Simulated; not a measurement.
## RhCl3: single-point calculation

The run: single-point calculation of RhCl3 (Pm-3m, 4 atoms in the cell). Method and program: DFT r2SCAN, scalar-relativistic, plane waves, PAW, no spin polarisation.

The structure was built on a prototype by a generator; it need not be a known phase. Figures and captions count atoms from 1; the log counts them from 0 in places.

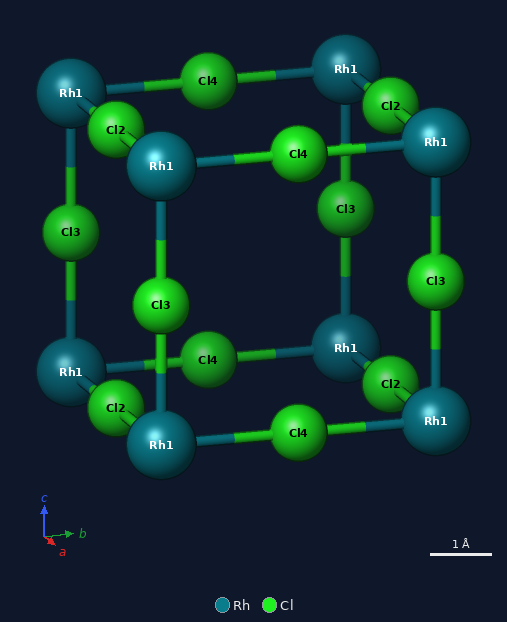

*The structure (ball-and-stick view of the cell of the calculation, seen slightly off an axis; atoms are numbered from 1 in the order of the input). An atom can appear more than once, as a periodic image.*

Key numbers

```csv
quantity,value
outcome,converged
space group (tolerance 0.01 Å),Pm-3m (221)
electrons treated,38
free energy,−9667.2121 eV
Fermi energy,2.219 eV
gap on the k-point mesh,none (metallic)
pressure,−1.37 GPa
largest force (length of the vector),under 0.001 eV/Å
hardware,"2 threads of Arm Neoverse V2, 24 GiB of memory available, shared host"
wall time,6.9 s (CPU time 14 s)
peak memory,0.59 GiB
```

Remarks

Warnings of the run: the exchange-correlation potential is rough where the density is thin.

Input
```yaml
crystal:
  lattice:
    - [4.7771066048, 0.0, 0.0]
    - [0.0, 4.7771066048, 0.0]
    - [0.0, 0.0, 4.7771066048]
  atoms:
    - { symbol: Rh, position: [0.0, 0.0, 0.0] }
    - { symbol: Cl, position: [0.5, 0.0, 0.0] }
    - { symbol: Cl, position: [0.0, 0.0, 0.5] }
    - { symbol: Cl, position: [0.0, 0.5, 0.0] }
basis:
  ecutwfc: 500
  ecutrho_ratio: 4
kpoints:
  mp_grid: { grid: [8, 8, 8] }
hamiltonian:
  xc: r2scan
scf:
  occupations: { method: gaussian, width: 0.05 }
output:
  forces: true
  stress: true
  eigenvalues: true
  populations: true
  write_density: true
  write_potential: true
  elf: true
  volumetric_format: npy
```

Launch command:
```bash
dft run input.yaml --threads 2 --pin off --max-ram 2662MiB --backend cpu --events-out ev --progress --plain --runs-dir out
```

The program's output
```
Engine: dft, aarch64-unknown-linux-gnu
Pseudopotentials: kind: paw
Pseudopotential: Rh, paw, valence charge 17, recommended cutoff 500 eV (meta_gga), Rh.paw
Pseudopotential: Cl, paw, valence charge 7, recommended cutoff 500 eV (meta_gga), Cl.paw
Functional definition: r2SCAN
  parameter k0 = 0.174
  parameter k1 = 0.065
  parameter a1 = 4.9479
  exchange = r2scan_x(k0 = k0, k1 = k1, a1 = a1)
  correlation = r2scan_c
Crystal: 4 atoms, lattice volume = 109.017 Å³
Basis set: ecut = 500 eV, 2777 PW (Γ), exchange–correlation on 144×144×144 points (64 copies of the dense FFT grid, shifted against one another)
Bands: 23, of which v1, the nominal top of the filled ones, is band 19 counted from 1 (18 counted from 0)
Symmetry: 48 space group operations
Space group: Pm-3m (ITA 221), of the structure as read, at distance tolerance 4.8e-5 Å
k-points: 35 of 512
Non-local potential: Rh, projectors of the file, l = 0: 3, l = 1: 2, l = 2: 2, l = 3: 1
Non-local potential: Cl, projectors of the file, l = 0: 2, l = 1: 2, l = 2: 2
PAW form: soft (Blöchl's): semilocal exchange-correlation on the pseudo side does not see the compensation charge
PAW frozen core: Rh, regenerated for the run's functional (the file was generated under x = pbe(κ = 0.804, μ = 0.2195149727645171), c = pbe(β = 0.06672455060314922))
PAW frozen core: Cl, regenerated for the run's functional (the file was generated under x = pbe(κ = 0.804, μ = 0.2195149727645171), c = pbe(β = 0.06672455060314922))
PAW one-centre angular grid: Rh, 590 points (default); XC on 160 Gauss nodes
PAW one-centre angular grid: Cl, 302 points (default); XC on 160 Gauss nodes
Initial density: superposition of atomic densities (neutral atoms: chi_scale 0, normalization atom), corrected by the library's trained network
Initial wavefunctions: pseudopotential atomic-orbital guess
Functional: x = r2scan, c = r2scan; τ floored in thin density (d = 2e-4 eV/Å³)
SCF iter   1: F=—  HF=-9667.213020 eV  |F-HF|=—  |Δ(HF+E_count)|=         —  Δρ=1.72e-2  dr2=2.19e-1  dr2_τ=8.37e-2  ethr=1.77e-3  ⟨swp⟩=6.5  Hψ=4005  notcnv=0
preconditioner: auto → LDOS  [metal: Δε(μ)=0.037 eV  Ē_g=9.954 eV  σ=0.050 eV  W_gap=0.39  n_scr=26 (ndim 8)  ℏωp=19.5 eV  f_vac=0.227  D(μ)=13.61/eV (n_scr^D=202)  β→1.0]
SCF iter   2: F=—  HF=-9667.230095 eV  |F-HF|=—  |Δ(HF+E_count)|=   1.71e-2  Δρ=8.06e-3  dr2=1.38e-1  dr2_τ=1.41e-3  ethr=5.75e-4  ⟨swp⟩=2.0  Hψ=1202  notcnv=0
SCF iter   3: F=—  HF=-9667.223799 eV  |F-HF|=—  |Δ(HF+E_count)|=   6.30e-3  Δρ=7.03e-3  dr2=9.19e-2  dr2_τ=8.32e-4  ethr=3.62e-4  ⟨swp⟩=2.0  Hψ=847  notcnv=0
SCF iter   4: F=—  HF=-9667.216036 eV  |F-HF|=—  |Δ(HF+E_count)|=   7.76e-3  Δρ=4.75e-3  dr2=3.65e-2  dr2_τ=6.07e-4  ethr=2.42e-4  ⟨swp⟩=2.1  Hψ=891  notcnv=0
SCF iter   5: F=—  HF=-9667.212115 eV  |F-HF|=—  |Δ(HF+E_count)|=   3.92e-3  Δρ=3.50e-4  dr2=2.17e-4  dr2_τ=8.41e-6  ethr=9.62e-5  ⟨swp⟩=2.4  Hψ=1091  notcnv=0
SCF iter   6: F=—  HF=-9667.212127 eV  |F-HF|=—  |Δ(HF+E_count)|=   1.22e-5  Δρ=1.05e-4  dr2=1.61e-5  dr2_τ=1.47e-6  ethr=5.72e-7  ⟨swp⟩=2.0  Hψ=1370  notcnv=0
SCF iter   7: F=—  HF=-9667.212134 eV  |F-HF|=—  |Δ(HF+E_count)|=   6.95e-6  Δρ=5.81e-5  dr2=3.36e-6  dr2_τ=3.83e-7  ethr=4.25e-8  ⟨swp⟩=3.0  Hψ=1555  notcnv=0
SCF iter   8: F=—  HF=-9667.212134 eV  |F-HF|=—  |Δ(HF+E_count)|=   2.21e-7  Δρ=8.86e-6  dr2=1.11e-7  dr2_τ=1.19e-8  ethr=8.85e-9  ⟨swp⟩=2.9  Hψ=1466  notcnv=0
SCF iter   9: F=-9667.212134 eV  HF=-9667.212134 eV  |F-HF|=1.22e-9  |Δ(HF+E_count)|=   4.08e-8  Δρ=2.11e-6  dr2=2.19e-9  dr2_τ=2.61e-10  ethr=2.63e-10  ⟨swp⟩=9.1  Hψ=5675  notcnv=0
SCF 1 converged in 9 iterations: F = -9667.212134 eV  dr2 = 2.19e-9
  greatest PAW one-centre occupation: 1.000 electrons in one spin orbital (limit 2), on the Rh atom at site 0 (counted from 0), in its partial waves of l = 1
```

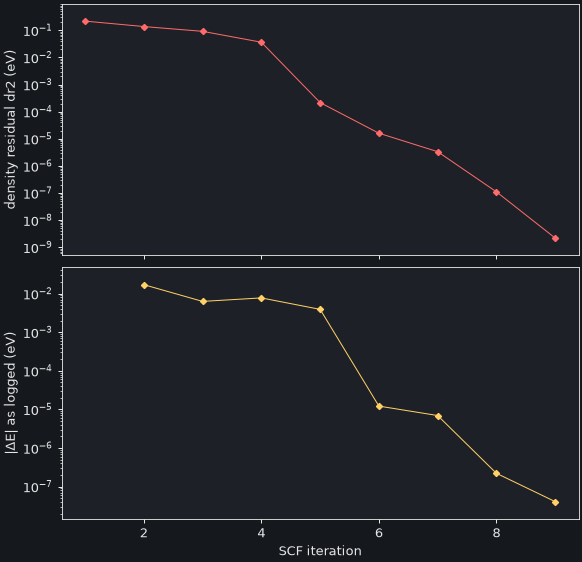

*Convergence of the self-consistent field: density residual dr2 and size of the energy change against the SCF iteration.*

The residual falls at every step.

```
WARN: The input density's exchange-correlation potential varies sharply where the density is thin. Do not read a vacuum level from v_tot or v_xc, or from such a field of the output density. On a cell that repeats whose density bears no net charge and no dipole along the vacuum's axis use v_es (v_loc + v_h of the components); under efield.dipole_correction with no amplitude use v_es + v_field, which holds any external_charges[].barrier, or the levels of the report's work_function block, which leave it out; under a non-zero efield.amplitude the vacuum is tilted and has no level; on a cell that repeats and bears such a dipole with no correction it is tilted too, and efield.dipole_correction with no amplitude gives each side of its ramp a level where efield: is served; in a cell that repeats whose density bears a net charge (total_charge, or a fill off its count) it is curved and has none; of a slab under crystal.periodic whose density bears no net charge use v_es, which has a level on each side, short of where the two are joined; of another it falls or rises all the way out and has none; of a slab beside external_charges read slab_vacuum_level instead, which it has where they leave it neutral. The grid or the basis barely resolves most such structure, and the values can differ between equally converged runs; as a rule a tighter scf.convergence.dr2_threshold does not remove it. Where the density itself ripples (under the LDA too) a higher basis.ecutwfc lessens it. The files hold the spikes' plane waves up to the density's cutoff. Files: v_tot and the like, and their columns of v_z.tsv (output.write_potential); v_xc and the like, and their columns of v_comp_z.tsv (output.write_potential_components); where files of the output density stand in their place, no point of their own thin density is over the threshold below, and this is of outcome.potential() and, of a run that writes arrays (npy), the arrays of these names. Measured: with its Gaussian average of σ = 0.25 Å subtracted twice, the exchange-correlation potential is over 0.1 eV at 57 of the grid points where the equally averaged density (valence and model cores) is under 1e-3 e/Å³, and 2.86 eV at the most among them, at an averaged density of 8.3e-4 e/Å³. See output.write_potential in the manual, Limitations
SCF converged after 9 iterations
Free energy (F): -9667.212134 eV
Harris-Foulkes:  -9667.212134 eV  (|F-HF|=1.22e-9)
Internal energy: -9667.193122 eV  (E = F + TS)
E sigma→0 (E₀):  -9667.202628 eV
Entropy (-TS):   -0.019012 eV (-4.753 meV/atom)
Fermi energy:    2.218930 eV
--- Per-component energies (eV) ---
  E_band       = -509.933154
  E_kinetic    = 1050.280941
  E_local      = -4537.501837  (includes V_loc(G=0)·N_el)
  E_nonlocal   = 443.072802
  E_hartree    = 1732.425309
  E_xc         = -524.366147
  E_vxc        = -710.653912  (∫ρ·V_xc dr)
  E_paw        = -5604.536460  (= ΣΔE_a)
  E_vpaw       = -261.698612  (= ΣTr[D̂ρ^β])
  E_aug_tail   = 0.000766  (compensation charges beyond the density's cutoff)
  E_vtau       = 41.716589  (kinetic-family band-sum trace: ∫τ·v_τ [+ j·A + Jᵃ·Aᵃ] dr)
  E_ewald      = -2225.789315
  E_core_change = -0.779180  (= ΣΔE_core)
  E_smearing   = -0.019012  (= −TS)
  E_closure    = -0.000000  (closes the sum)
  Σ components = -9667.212134   (vs F -9667.212134, Δ=0.00e0)
--- Forces (eV/Å), atoms counted from 1 ---
  atom   1  Rh    -0.00000000     0.00000000     0.00000000
  atom   2  Cl    -0.00000000    -0.00000000     0.00000000
  atom   3  Cl     0.00000000     0.00000000     0.00000000
  atom   4  Cl     0.00000000     0.00000000     0.00000000
  max |Σ_I F_I| component: 3.88e-30 eV/Å
--- Stress (GPa, compression-positive) ---
       -1.367560       0.000000       0.000000
        0.000000      -1.367560       0.000000
        0.000000       0.000000      -1.367560
  P = ⅓ Tr σ = -1.3676 GPa (-13.676 kbar)
--- Band table (eV; the first three rows and the last of 35) ---
  k-point 0: bands = ["-78.4089", "-45.4867", "-45.4867", "-45.4867", "-13.3271", "-12.4366", "-12.4366", "-1.7141", "-1.7141", "-1.7141", "0.3105", "0.3105", "0.3105", "0.8475", "0.8475", "0.8475", "1.0305", "1.0305", "1.0305", "1.2910", "1.2910", "7.8425", "8.9512"]
  k-point 1: bands = ["-78.4089", "-45.4869", "-45.4867", "-45.4867", "-13.2899", "-12.4404", "-12.4353", "-2.0232", "-1.6897", "-1.6897", "-0.0011", "-0.0011", "0.3117", "0.5490", "0.8197", "0.9404", "0.9404", "1.2737", "1.2737", "1.2914", "2.0163", "8.1242", "9.1412"]
  k-point 2: bands = ["-78.4089", "-45.4873", "-45.4867", "-45.4867", "-13.1954", "-12.4523", "-12.4322", "-2.6588", "-1.6175", "-1.6175", "-0.4302", "-0.4302", "0.2259", "0.3147", "0.7539", "0.9576", "0.9576", "1.2924", "1.7344", "1.7344", "2.7827", "8.9656", "9.6766"]
  k-point 34: bands = ["-78.4089", "-45.4878", "-45.4878", "-45.4878", "-12.4492", "-12.4492", "-12.4492", "-3.8976", "-3.1945", "-3.1945", "-1.8925", "-1.8925", "-1.8925", "1.7461", "1.7461", "1.7461", "2.2829", "2.2829", "2.2829", "6.0230", "6.0230", "9.6480", "10.8903"]
--- Löwdin populations: 4 sites ---
  site symbol       q [e]
     0     Rh     16.2028
     1     Cl      7.2189
     2     Cl      7.2189
     3     Cl      7.2189
  spilling = 0.003698 (of n_electrons = 38.000000)
```

File populations.tsv
```
# site	symbol	l	j	q
# orbitals = lowdin
# n_electrons = 38.000000
# spilling = 0.003698
0	Rh	0_4S	-	1.996763
0	Rh	0_5S	-	0.443991
0	Rh	1_4P	-	5.995073
0	Rh	2_4D	-	7.766998
1	Cl	0_3S	-	1.898910
1	Cl	1_3P	-	5.319972
2	Cl	0_3S	-	1.898910
2	Cl	1_3P	-	5.319972
3	Cl	0_3S	-	1.898910
3	Cl	1_3P	-	5.319972
```

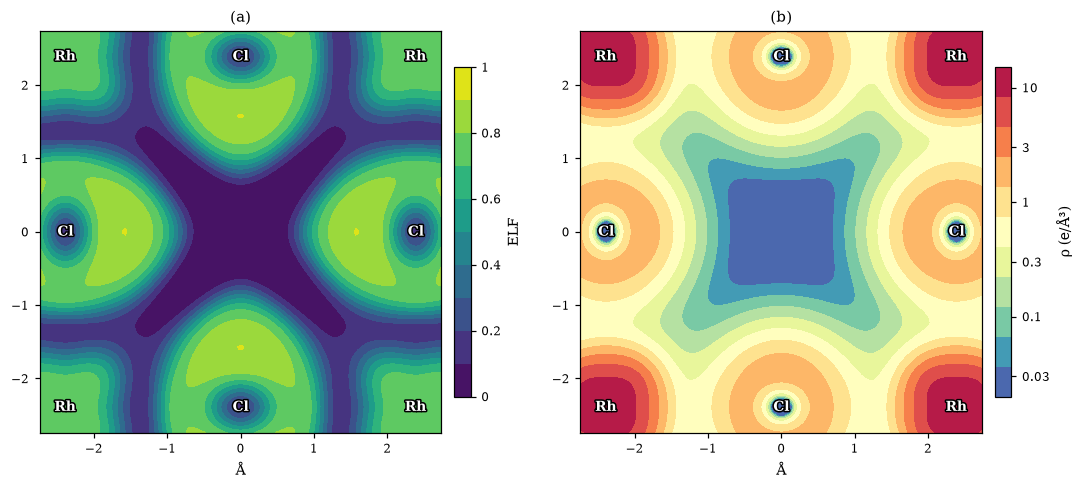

*(a) electron localisation function; (b) valence electron density on the (100) plane of the conventional cell.*

Rh–Cl (2.39 Å): the density is about 0.51 e/Å³ at the midpoint; the ELF is about 0.30 at the midpoint (a polar contact without a shared pair, in a metal). Away from the nuclei the density in this plane falls to 0.008 e/Å³ at its lowest. The strong features right at Rh lie inside the PAW spheres (semicore, d or f shells) and say nothing about bonding. The plotted fields are those of the smooth pseudo-waves, so they aren't physical inside the PAW spheres.

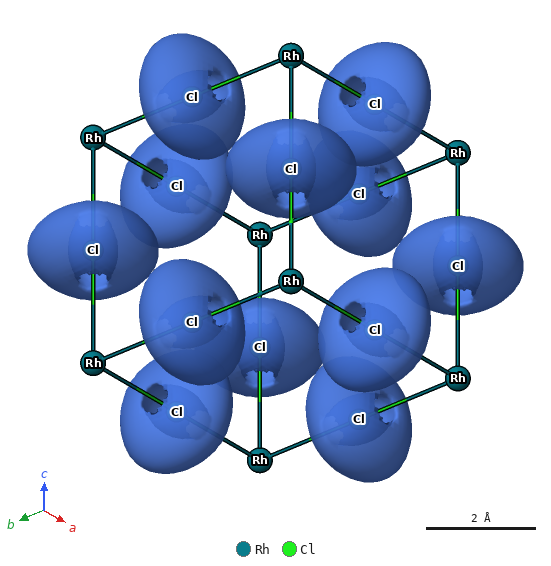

*Isosurface of the electron localisation function at 0.8 (blue), seen at an oblique angle. Only the valence region is drawn (cores and ρ < 0.01 e/Å³ removed). Sticks mark near contacts. The outline is the cell set on symmetry axes.*

Profiles from the grid: Rh–Cl (2.39 Å): the ELF is about 0.30 at the midpoint (no shared pair; the contact is polar).

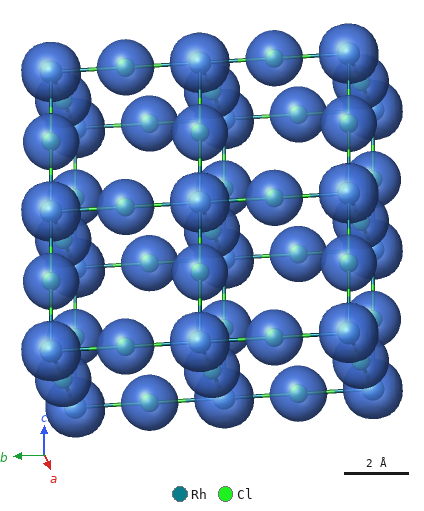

*Isosurface of the valence charge density (pseudo) at 0.8 e/Å³ (blue), seen at an oblique angle. Sticks mark near contacts. The outline is the cell set on symmetry axes.*

At this value the density breaks into separate islands; it holds about 65 % of the electrons treated as valence (semicore included). It is pinched off along the Rh–Cl (2.39 Å) contacts. On the grid the lowest density along these lines, outside the cores, is 0.49 e/Å³ (Rh–Cl, 2.39 Å).
